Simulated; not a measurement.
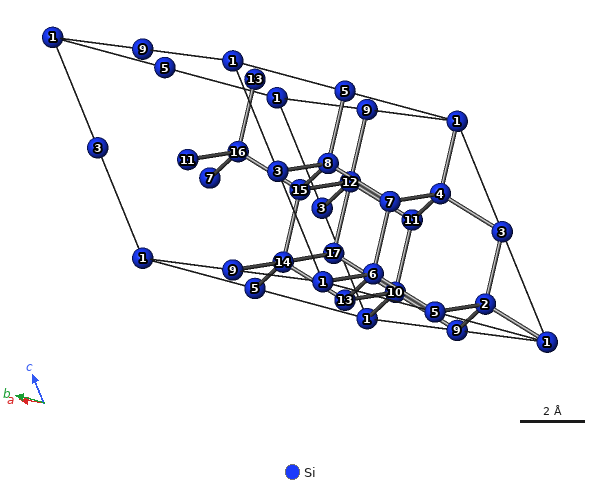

Fig. 1: The structure as given in the input (ball-and-stick view of the cell of the calculation, seen at an oblique angle; atoms are numbered from 1 in the order of the input).

# Geometry relaxation of Si

The run: geometry relaxation of Si (defect cell, 17 atoms in the cell). Method and program: DFT PBEsol, scalar-relativistic, plane waves, PAW, no spin polarisation.

It belongs to a series of runs on one base structure; here: end point A relaxed. Figures and captions count atoms from 1; the log counts them from 0 in places.

### The input
```yaml
crystal:
  lattice:
    - [0.0, 5.43, 5.43]
    - [5.43, 0.0, 5.43]
    - [5.43, 5.43, 0.0]
  atoms:
    - { symbol: Si, position: [0.0, 0.0, 0.0] }
    - { symbol: Si, position: [0.125, 0.125, 0.125] }
    - { symbol: Si, position: [0.0, 0.0, 0.5] }
    - { symbol: Si, position: [0.125, 0.125, 0.625] }
    - { symbol: Si, position: [0.0, 0.5, 0.0] }
    - { symbol: Si, position: [0.125, 0.625, 0.125] }
    - { symbol: Si, position: [0.0, 0.5, 0.5] }
    - { symbol: Si, position: [0.125, 0.625, 0.625] }
    - { symbol: Si, position: [0.5, 0.0, 0.0] }
    - { symbol: Si, position: [0.625, 0.125, 0.125] }
    - { symbol: Si, position: [0.5, 0.0, 0.5] }
    - { symbol: Si, position: [0.625, 0.125, 0.625] }
    - { symbol: Si, position: [0.5, 0.5, 0.0] }
    - { symbol: Si, position: [0.625, 0.625, 0.125] }
    - { symbol: Si, position: [0.5, 0.5, 0.5] }
    - { symbol: Si, position: [0.625, 0.625, 0.625] }
    - { symbol: Si, position: [0.7420102, 0.2547497, 0.2532842] }
basis:
  ecutwfc: 420.0
kpoints:
  mp_grid: { grid: [2, 2, 2] }
hamiltonian:
  xc: pbesol
scf:
  occupations: { method: gaussian, width: 0.05 }
  lower_state_search: "off"
relax:
  f_tol: 0.03
  max_steps: 60
  adjacent_minimum: "off"
```

Machine: 1 thread of AMD EPYC (Zen 5), 64 GiB of memory available, shared host.

Command:
```bash
dft run input.yaml --threads 1 --pin off --max-ram 3072MiB --backend cpu --events-out ev --progress --plain --runs-dir out
```

### Log
```
Engine: dft, x86_64-unknown-linux-gnu
Pseudopotentials: kind: paw
Pseudopotential: Si, paw, valence charge 4, recommended cutoff 420 eV (normal), Si.paw
Functional definition: PBEsol
  exchange = pbesol_x
  correlation = pbesol_c
Crystal: 17 atoms, lattice volume = 320.206 Å³
Basis set: ecut = 420 eV, 6231 PW (Γ), exchange–correlation on 108×108×108 points (8 copies of the dense FFT grid, shifted against one another)
Bands: 51, of which v1, the nominal top of the filled ones, is band 34 counted from 1 (33 counted from 0)
Symmetry: 1 space group operations
Space group: P1 (ITA 1), of the structure as read, at distance tolerance 6.8e-5 Å
k-points: 8
Non-local potential: Si, projectors of the file, l = 0: 2, l = 1: 2, l = 2: 2
PAW form: soft (Blöchl's): semilocal exchange-correlation on the pseudo side does not see the compensation charge
PAW frozen core: Si, regenerated for the run's functional, and the local potential with it (the file was generated under x = pbe(κ = 0.804, μ = 0.2195149727645171), c = pbe(β = 0.06672455060314922))
PAW one-centre angular grid: Si, 110 points (default); XC on 64 Gauss nodes
Initial density: superposition of atomic densities (neutral atoms: chi_scale 0, normalization atom), corrected by the library's trained network
Initial wavefunctions: pseudopotential atomic-orbital guess
Functional: x = pbesol(κ = 0.804, μ = 0.12345679012345678), c = pbesol(β = 0.046)
SCF iter   1: F=—  HF=-10561.483661 eV  |F-HF|=—  |Δ(HF+E_count)|=         —  Δρ=2.84e-3  dr2=3.63e-2  ethr=1.77e-3  ⟨swp⟩=8.4  Hψ=2214  notcnv=0  defer=20
preconditioner: auto → Resta (q_TF=auto, 2.107 Å⁻¹)  ε∞=5.6  [insulator: Δε(μ)=0.165 eV  Ē_g=7.956 eV  σ=0.050 eV  W_gap=0.66  n_scr=58 (ndim 8)  ℏωp=17.1 eV  f_vac=0.000  D(μ)=7.71/eV (n_scr^D=58)  ε∞_Penn≈5.6]
SCF iter   2: F=—  HF=-10561.479740 eV  |F-HF|=—  |Δ(HF+E_count)|=   3.92e-3  Δρ=1.62e-3  dr2=1.04e-2  ethr=5.33e-5  ⟨swp⟩=1.0  Hψ=472  notcnv=0  defer=28
SCF iter   3: F=—  HF=-10561.478734 eV  |F-HF|=—  |Δ(HF+E_count)|=   1.01e-3  Δρ=3.97e-4  dr2=2.08e-3  ethr=1.53e-5  ⟨swp⟩=2.5  Hψ=576  notcnv=0  defer=28
SCF iter   4: F=—  HF=-10561.478496 eV  |F-HF|=—  |Δ(HF+E_count)|=   2.38e-4  Δρ=1.46e-4  dr2=1.60e-4  ethr=3.06e-6  ⟨swp⟩=2.0  Hψ=467  notcnv=0  defer=28
iter 5 did not close the SCF: its close was put off for the readings that it lacked (scf_convergence_deferred on its scf_iter line)
SCF iter   5: F=-10561.478518 eV  HF=-10561.478517 eV  |F-HF|=8.21e-7  |Δ(HF+E_count)|=   2.15e-5  Δρ=3.65e-5  dr2=5.83e-6  ethr=2.36e-7  ⟨swp⟩=2.4  Hψ=521  notcnv=0  defer=28
SCF iter   6: F=-10561.478519 eV  HF=-10561.478520 eV  |F-HF|=3.91e-7  |Δ(HF+E_count)|=   2.55e-6  Δρ=7.73e-6  dr2=6.16e-7  ethr=8.58e-9  ⟨swp⟩=2.4  Hψ=1192  notcnv=0
SCF 1 converged in 6 iterations: F = -10561.478519 eV  dr2 = 6.16e-7
  greatest PAW one-centre occupation: 0.719 electrons in one spin orbital (limit 2), on the Si atom at site 16 (counted from 0), in its partial waves of l = 0
relax step   1: F+E_penalty+E_count = -10561.47851944 eV  Δ(F+E_penalty+E_count) = +0.000e0 eV  max|allowed force component| = 6.405e-1 eV/Å  Δτ_max = 0.0000 Å  (6 SCF iters, dr2 threshold 2.25e-5 eV, accepted)
Initial density: handed on by an earlier stage of this run
Initial wavefunctions: those handed on with the density
iter 1 solved again at ethr=6.47e-5 eV; its pass at ethr=3.10e-3 eV (dr2=4.40e-2 eV) is discarded
SCF iter   1: F=—  HF=-10561.600526 eV  |F-HF|=—  |Δ(HF+E_count)|=         —  Δρ=2.09e-3  dr2=4.84e-2  ethr=6.47e-5  ⟨swp⟩=1.9  Hψ=1112  notcnv=0  defer=77
preconditioner: auto → Resta (q_TF=auto, 2.107 Å⁻¹)  ε∞=5.6  [insulator: Δε(μ)=0.228 eV  Ē_g=7.951 eV  σ=0.050 eV  W_gap=0.68  n_scr=58 (ndim 8)  ℏωp=17.1 eV  f_vac=0.000  D(μ)=8.47/eV (n_scr^D=58)  ε∞_Penn≈5.6]
SCF iter   2: F=—  HF=-10561.591429 eV  |F-HF|=—  |Δ(HF+E_count)|=   9.10e-3  Δρ=8.11e-4  dr2=2.54e-3  ethr=6.47e-5  ⟨swp⟩=2.0  Hψ=479  notcnv=0  defer=77
SCF iter   3: F=—  HF=-10561.591017 eV  |F-HF|=—  |Δ(HF+E_count)|=   4.12e-4  Δρ=3.01e-4  dr2=2.38e-4  ethr=3.74e-6  ⟨swp⟩=2.6  Hψ=504  notcnv=0  defer=77
SCF iter   4: F=-10561.590986 eV  HF=-10561.590988 eV  |F-HF|=1.20e-6  |Δ(HF+E_count)|=   2.94e-5  Δρ=3.34e-5  dr2=5.44e-6  ethr=3.77e-8  ⟨swp⟩=3.0  Hψ=1409  notcnv=0
SCF 2 converged in 4 iterations: F = -10561.590986 eV  dr2 = 5.44e-6
relax step   2: F+E_penalty+E_count = -10561.59098633 eV  Δ(F+E_penalty+E_count) = -1.125e-1 eV  max|allowed force component| = 2.171e-1 eV/Å  Δτ_max = 0.0309 Å  (4 SCF iters, dr2 threshold 2.56e-5 eV, accepted)
SCF iter   1: F=—  HF=-10561.610951 eV  |F-HF|=—  |Δ(HF+E_count)|=         —  Δρ=1.39e-3  dr2=2.07e-2  ethr=2.80e-4  ⟨swp⟩=3.0  Hψ=951  notcnv=0  defer=77
preconditioner: auto → Resta (q_TF=auto, 2.107 Å⁻¹)  ε∞=5.6  [insulator: Δε(μ)=0.245 eV  Ē_g=7.949 eV  σ=0.050 eV  W_gap=0.72  n_scr=58 (ndim 8)  ℏωp=17.1 eV  f_vac=0.000  D(μ)=9.28/eV (n_scr^D=58)  ε∞_Penn≈5.6]
SCF iter   2: F=—  HF=-10561.607029 eV  |F-HF|=—  |Δ(HF+E_count)|=   3.92e-3  Δρ=5.25e-4  dr2=9.56e-4  ethr=3.04e-5  ⟨swp⟩=2.0  Hψ=513  notcnv=0  defer=77
SCF iter   3: F=—  HF=-10561.606842 eV  |F-HF|=—  |Δ(HF+E_count)|=   1.87e-4  Δρ=1.97e-4  dr2=8.65e-5  ethr=1.41e-6  ⟨swp⟩=2.4  Hψ=518  notcnv=0  defer=77
SCF iter   4: F=-10561.606830 eV  HF=-10561.606830 eV  |F-HF|=4.41e-8  |Δ(HF+E_count)|=   1.18e-5  Δρ=2.04e-5  dr2=1.28e-6  ethr=4.33e-9  ⟨swp⟩=3.1  Hψ=1569  notcnv=0
SCF 3 converged in 4 iterations: F = -10561.606830 eV  dr2 = 1.28e-6
  greatest PAW one-centre occupation: 0.720 electrons in one spin orbital (limit 2), on the Si atom at site 16 (counted from 0), in its partial waves of l = 0
relax step   3: F+E_penalty+E_count = -10561.60683017 eV  Δ(F+E_penalty+E_count) = -1.584e-2 eV  max|allowed force component| = 2.397e-2 eV/Å  Δτ_max = 0.0321 Å  (4 SCF iters, dr2 threshold 2.95e-6 eV, accepted)
iter 1 solved again at ethr=1.88e-9 eV; its pass at ethr=3.10e-3 eV (dr2=1.28e-6 eV) is discarded
SCF iter   1: F=—  HF=-10561.606800 eV  |F-HF|=—  |Δ(HF+E_count)|=         —  Δρ=2.05e-5  dr2=1.28e-6  ethr=1.88e-9  ⟨swp⟩=1.0  Hψ=1008  notcnv=0  defer=77
preconditioner: auto → Resta (q_TF=auto, 2.107 Å⁻¹)  ε∞=5.6  [insulator: Δε(μ)=0.243 eV  Ē_g=7.949 eV  σ=0.050 eV  W_gap=0.71  n_scr=58 (ndim 8)  ℏωp=17.1 eV  f_vac=0.000  D(μ)=9.00/eV (n_scr^D=58)  ε∞_Penn≈5.6]
SCF iter   2: F=—  HF=-10561.606830 eV  |F-HF|=—  |Δ(HF+E_count)|=   2.99e-5  Δρ=1.23e-5  dr2=4.93e-7  ethr=1.88e-9  ⟨swp⟩=1.0  Hψ=331  notcnv=0  defer=77
SCF iter   3: F=-10561.606830 eV  HF=-10561.606830 eV  |F-HF|=3.07e-10  |Δ(HF+E_count)|=   5.20e-8  Δρ=1.29e-6  dr2=9.22e-9  ethr=1.47e-10  ⟨swp⟩=2.5  Hψ=1333  notcnv=0
SCF 4 converged in 3 iterations: F = -10561.606830 eV  dr2 = 9.22e-9
relax step   4: F+E_penalty+E_count = -10561.60683029 eV  Δ(F+E_penalty+E_count) = -1.203e-7 eV  max|allowed force component| = 2.400e-2 eV/Å  Δτ_max = 0.0000 Å  (3 SCF iters, accepted)
```

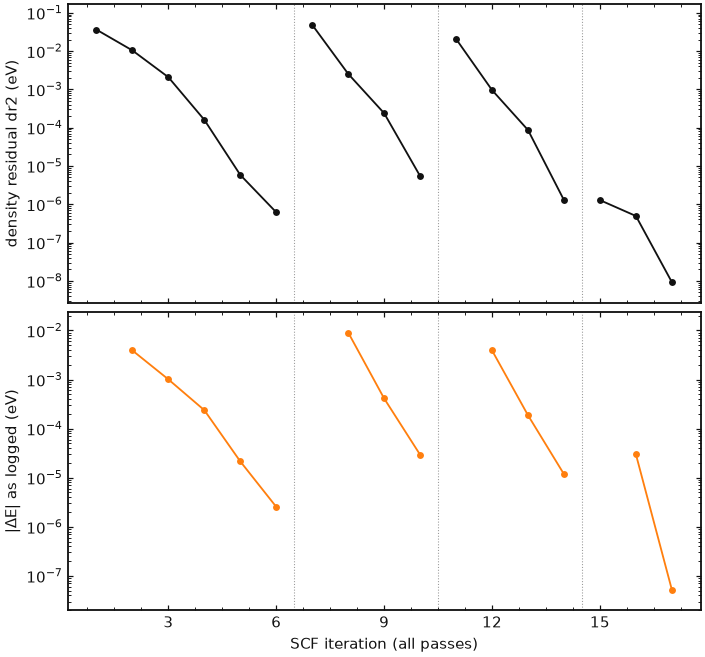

Fig. 2: Convergence of the self-consistent field: density residual dr2 and size of the energy change against the SCF iteration. The dotted lines part the SCF passes of the relaxation: geometry steps, rejected trials and re-solves on a re-selected basis. The passes take 6, 4, 4 and 3 iterations.

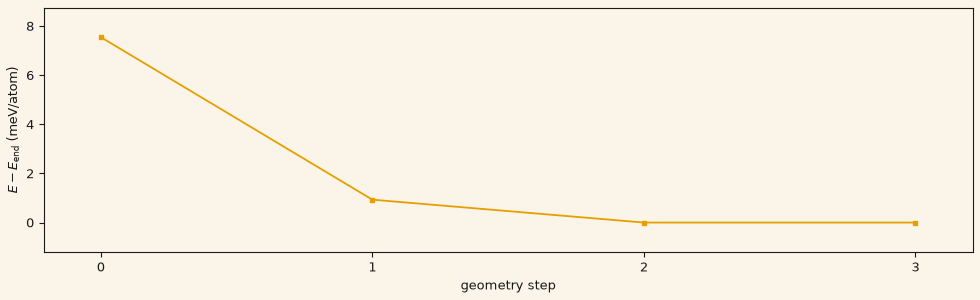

Fig. 3: Progress of the relaxation, step by step (the first geometry is step 0 here and step 1 in the log).

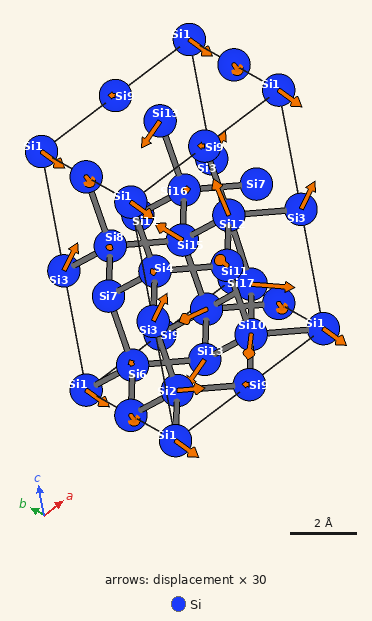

Fig. 4: The starting structure with the displacements as orange arrows, magnified 30 times (ball-and-stick view of the cell of the calculation, seen slightly off an axis). After 3 geometry steps the energy has fallen by 7.5 meV per atom. The largest force component goes from 0.64 to 0.024 eV/Å. The largest move is that of Si17, 0.045 Å. The cell stays as it was. Among the contacts that change: Si14–Si17 2.322 → 2.391 Å, Si12–Si17 2.331 → 2.391 Å, Si2–Si9 2.351 → 2.312 Å, Si10–Si17 2.352 → 2.391 Å. (Atoms are counted from 1 in the order of the input.)

```
SCF converged after 3 iterations
Free energy (F): -10561.606830 eV
Harris-Foulkes:  -10561.606830 eV  (|F-HF|=3.07e-10)
Internal energy: -10561.595582 eV  (E = F + TS)
E sigma→0 (E₀):  -10561.601206 eV
Entropy (-TS):   -0.011249 eV (-0.662 meV/atom)
Fermi energy:    7.211321 eV
--- Per-component energies (eV) ---
  E_band       = 109.584243
  E_kinetic    = 699.416804
  E_local      = -454.668914  (includes V_loc(G=0)·N_el)
  E_nonlocal   = 443.779809
  E_hartree    = 133.338793
  E_xc         = -935.898643
  E_vxc        = -804.229931  (∫ρ·V_xc dr)
  E_paw        = -8481.492268  (= ΣΔE_a)
  E_vpaw       = -41.391246  (= ΣTr[D̂ρ^β])
  E_aug_tail   = 0.000102  (compensation charges beyond the density's cutoff)
  E_ewald      = -1966.607794
  E_core_change = 0.536531  (= ΣΔE_core)
  E_smearing   = -0.011249  (= −TS)
  E_closure    = -0.000000  (closes the sum)
  Σ components = -10561.606830   (vs F -10561.606830, Δ=0.00e0)
--- Forces (eV/Å), atoms counted from 1 ---
  atom   1  Si     0.02327935     0.00142862     0.00178362
  atom   2  Si    -0.01404125     0.01475489     0.01528192
  atom   3  Si    -0.00228809    -0.01839241     0.00360213
  atom   4  Si     0.01937300    -0.02147017     0.02400204
  atom   5  Si    -0.00317132     0.00413421    -0.01687411
  atom   6  Si     0.01890703     0.02358405    -0.02174835
  atom   7  Si     0.00169402    -0.00089896    -0.00056450
  atom   8  Si    -0.02218227    -0.02004204    -0.02078641
  atom   9  Si     0.00335802    -0.00192950    -0.00120941
  atom  10  Si    -0.00423049    -0.00703137    -0.00611053
  atom  11  Si     0.00069935    -0.00363138     0.01180991
  atom  12  Si     0.00600042     0.00223875    -0.00311147
  atom  13  Si    -0.00025127     0.01219136    -0.00424973
  atom  14  Si     0.00485821    -0.00291727     0.00183128
  atom  15  Si    -0.01422009    -0.00073618    -0.00232926
  atom  16  Si    -0.01951693     0.01992602     0.01986002
  atom  17  Si     0.00173838    -0.00121226    -0.00118936
  max |Σ_I F_I| component: 6.09e-6 eV/Å
--- Relaxed structure (4 steps of the walk, 4 accepted, 0 SCFs on fresh bases) ---
  F+E_penalty+E_count = -10561.60683029 eV   max|allowed force component| = 2.400e-2 eV/Å
  atoms:
    - { symbol: Si, position: [0.0026480794023687427, -0.002977253219117025, -0.00301951485109302] }
    - { symbol: Si, position: [0.13000991295995856, 0.12339775510866748, 0.12334164032772932] }
    - { symbol: Si, position: [0.002490311855738684, -0.0029288144388453915, 0.5034887581457512] }
    - { symbol: Si, position: [0.12444696618739798, 0.12616364502086658, 0.62473384996049] }
    - { symbol: Si, position: [0.0024377322813133318, 0.5035678211407522, -0.0029632857610857877] }
    - { symbol: Si, position: [0.1244128162164927, 0.6247806829593737, 0.12615475314060687] }
    - { symbol: Si, position: [7.902620160832319e-5, 0.499982592114432, 0.49997160805560675] }
    - { symbol: Si, position: [0.12431219120371029, 0.6247924192814347, 0.6247415915371817] }
    - { symbol: Si, position: [0.4987340469599052, 0.0006736844207911041, 0.0005087924917008824] }
    - { symbol: Si, position: [0.6225361509114866, 0.12307493940636965, 0.12297474085930066] }
    - { symbol: Si, position: [0.49679977499479244, -0.003000910251965444, 0.5032489396640272] }
    - { symbol: Si, position: [0.6223589543869339, 0.12306951532380672, 0.6318584542713097] }
    - { symbol: Si, position: [0.4967611109654325, 0.503374964447373, -0.0030835443649781524] }
    - { symbol: Si, position: [0.6223021201736993, 0.6320320913969524, 0.12296127155710113] }
    - { symbol: Si, position: [0.49663769559386917, 0.5033906913382893, 0.5032599371989847] }
    - { symbol: Si, position: [0.6262825801580537, 0.6246920939481694, 0.6246092362145144] }
    - { symbol: Si, position: [0.7487607295472392, 0.2506637820026504, 0.25049697155285305] }
```

### Trajectory as extended XYZ (Å, eV, eV/Å), 4 frames, from step=1 to step=4
```
17
Lattice="0.0000 5.4300 5.4300 5.4300 0.0000 5.4300 5.4300 5.4300 0.0000" Properties=species:S:1:pos:R:3:forces:R:3 step=1 energy=-10561.47852
Si    0.0000    0.0000    0.0000   -0.4215   0.0232   0.0240
Si    1.3575    1.3575    1.3575   -0.3278   0.3112   0.3037
Si    2.7150    2.7150    0.0000   -0.0328   0.4487   0.0355
Si    4.0725    4.0725    1.3575    0.0781  -0.0678   0.0439
Si    2.7150    0.0000    2.7150   -0.0381   0.0399   0.4612
Si    4.0725    1.3575    4.0725    0.0837   0.0447  -0.0687
Si    5.4300    2.7150    2.7150   -0.0023   0.0015   0.0011
Si    6.7875    4.0725    4.0725   -0.0467  -0.0858  -0.0811
Si    0.0000    2.7150    2.7150    0.0711  -0.0419  -0.0293
Si    1.3575    4.0725    4.0725   -0.5244  -0.4491  -0.4584
Si    2.7150    5.4300    2.7150   -0.0068  -0.0145  -0.5214
Si    4.0725    6.7875    4.0725    0.5208   0.6032  -0.5533
Si    2.7150    2.7150    5.4300   -0.0121  -0.5360  -0.0190
Si    4.0725    4.0725    6.7875    0.5653  -0.5885   0.6405
Si    5.4300    5.4300    5.4300    0.5711   0.0025  -0.0074
Si    6.7875    6.7875    6.7875   -0.0760   0.0864   0.0910
Si    2.7586    5.4044    5.4124   -0.4016   0.2224   0.1376
17
Lattice="0.0000 5.4300 5.4300 5.4300 0.0000 5.4300 5.4300 5.4300 0.0000" Properties=species:S:1:pos:R:3:forces:R:3 step=2 energy=-10561.59099
Si   -0.0216    0.0007    0.0007   -0.1260  -0.0014  -0.0018
Si    1.3469    1.3673    1.3669   -0.0845   0.0852   0.0854
Si    2.7139    2.7376    0.0011    0.0013   0.1331  -0.0027
Si    4.0797    4.0662    1.3622   -0.0384   0.0343  -0.0242
Si    2.7137    0.0013    2.7380    0.0016  -0.0026   0.1366
Si    4.0802    1.3624    4.0660   -0.0400  -0.0240   0.0341
Si    5.4279    2.7163    2.7159    0.0017  -0.0011  -0.0008
Si    6.7819    4.0644    4.0648    0.0235   0.0395   0.0377
Si    0.0098    2.7092    2.7109   -0.0049   0.0033   0.0028
Si    1.3403    4.0590    4.0584   -0.1611  -0.1605  -0.1610
Si    2.7146    5.4297    2.6910   -0.0017   0.0024  -0.1543
Si    4.0873    6.8066    4.0558    0.1959   0.1994  -0.1984
Si    2.7144    2.6909    5.4295   -0.0013  -0.1591   0.0023
Si    4.0885    4.0552    6.8074    0.2133  -0.2153   0.2171
Si    5.4543    5.4302    5.4299    0.1709   0.0012   0.0014
Si    6.7790    6.7965    6.7968    0.0325  -0.0365  -0.0383
Si    2.7478    5.4109    5.4169   -0.1831   0.1020   0.0641
17
Lattice="0.0000 5.4300 5.4300 5.4300 0.0000 5.4300 5.4300 5.4300 0.0000" Properties=species:S:1:pos:R:3:forces:R:3 step=3 energy=-10561.60683
Si   -0.0326   -0.0020   -0.0018    0.0233   0.0014   0.0018
Si    1.3398    1.3757    1.3760   -0.0141   0.0148   0.0153
Si    2.7180    2.7475   -0.0024   -0.0022  -0.0184   0.0036
Si    4.0774    4.0681    1.3608    0.0194  -0.0215   0.0240
Si    2.7183   -0.0029    2.7476   -0.0031   0.0041  -0.0169
Si    4.0776    1.3606    4.0681    0.0189   0.0236  -0.0217
Si    5.4298    2.7153    2.7153    0.0017  -0.0009  -0.0006
Si    6.7850    4.0674    4.0676   -0.0221  -0.0201  -0.0208
Si    0.0064    2.7109    2.7118    0.0034  -0.0020  -0.0012
Si    1.3360    4.0481    4.0487   -0.0042  -0.0070  -0.0061
Si    2.7163    5.4303    2.6813    0.0007  -0.0036   0.0118
Si    4.0993    6.8104    4.0477    0.0059   0.0022  -0.0030
Si    2.7166    2.6807    5.4307   -0.0002   0.0122  -0.0042
Si    4.0996    4.0468    6.8110    0.0048  -0.0028   0.0017
Si    5.4661    5.4294    5.4302   -0.0142  -0.0007  -0.0023
Si    6.7837    6.7923    6.7928   -0.0195   0.0199   0.0199
Si    2.7213    5.4260    5.4269    0.0018  -0.0012  -0.0012
17
Lattice="0.0000 5.4300 5.4300 5.4300 0.0000 5.4300 5.4300 5.4300 0.0000" Properties=species:S:1:pos:R:3:forces:R:3 step=4 energy=-10561.60683
Si   -0.0326   -0.0020   -0.0018    0.0233   0.0014   0.0018
Si    1.3398    1.3757    1.3760   -0.0140   0.0148   0.0153
Si    2.7180    2.7475   -0.0024   -0.0023  -0.0184   0.0036
Si    4.0774    4.0681    1.3608    0.0194  -0.0215   0.0240
Si    2.7183   -0.0029    2.7476   -0.0032   0.0041  -0.0169
Si    4.0776    1.3606    4.0681    0.0189   0.0236  -0.0217
Si    5.4298    2.7153    2.7153    0.0017  -0.0009  -0.0006
Si    6.7850    4.0674    4.0676   -0.0222  -0.0200  -0.0208
Si    0.0064    2.7109    2.7118    0.0034  -0.0019  -0.0012
Si    1.3360    4.0481    4.0487   -0.0042  -0.0070  -0.0061
Si    2.7163    5.4303    2.6813    0.0007  -0.0036   0.0118
Si    4.0993    6.8104    4.0477    0.0060   0.0022  -0.0031
Si    2.7166    2.6807    5.4307   -0.0003   0.0122  -0.0043
Si    4.0996    4.0468    6.8110    0.0049  -0.0029   0.0018
Si    5.4661    5.4294    5.4302   -0.0142  -0.0007  -0.0023
Si    6.7837    6.7923    6.7928   -0.0195   0.0199   0.0199
Si    2.7213    5.4260    5.4269    0.0017  -0.0012  -0.0012
```

### Summary

| quantity | value |
| --- | --- |
| outcome | converged |
| electrons treated | 68 |
| free energy | −10561.6068 eV |
| Fermi energy | 7.211 eV |
| final volume | 320.21 Å³ |
| largest force (length of the vector) at the end | 0.038 eV/Å |
| wall time | 8.3 s |
| peak memory | 0.58 GiB |

The k-point mesh may be coarse for a cell of this size, so the results may not be converged.
